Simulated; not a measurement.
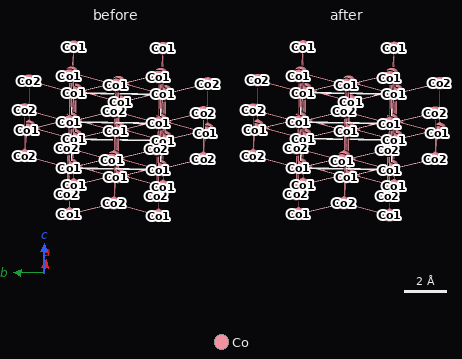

The structure of crystalline Co (built on the beta-tin_141 type) (coarse preliminary run) before (left) and after (right) a relaxation, at one scale.

A ball-and-stick model of the conventional cell (2 times the calculation's cell), seen from a free direction. Lengths and directions refer to the drawn axes.

Case: beta-tin type (I4_1/amd, No. 141).

These are results of an electronic-structure code, DFT PBEsol, scalar-relativistic, plane waves, PAW, not measurements. Set-up: plane-wave cutoff 420 eV; k-point mesh 8 × 8 × 8; occupations gaussian; smearing width 0.1 eV; collinear spin; cell and atoms relaxed; force threshold 0.04 eV/Å; at most 70 steps.

Q: What changed between the two?

A: The atoms keep their places relative to the cell (all moves are under 0.005 Å). The volume changes by +3.6 %, with a = b 4.337 → 4.424 Å (+2.0 %), c 2.366 → 2.357 Å (−0.4 %). Near-neighbour distances that change, for instance: Co1–Co2 2.248 → 2.289 Å, Co1–Co1 2.366 → 2.357 Å. The space group stays I4_1/amd (No. 141). Over 3 accepted moves (4 points after the start) the energy falls by 13.0 meV per atom. All forces vanish by symmetry, so only the cell relaxes. The pressure goes from 7.32 to 0.05 GPa. The SCF was repeated once at an unchanged geometry on a basis and grid sized afresh for the cell, which shifted the energy by 0.7 meV per atom at most.

Timing: the PBEsol cell relaxation behind this (2 atoms in its input) needed 36 s of wall time on one thread (processor not recorded). The program was a development build.
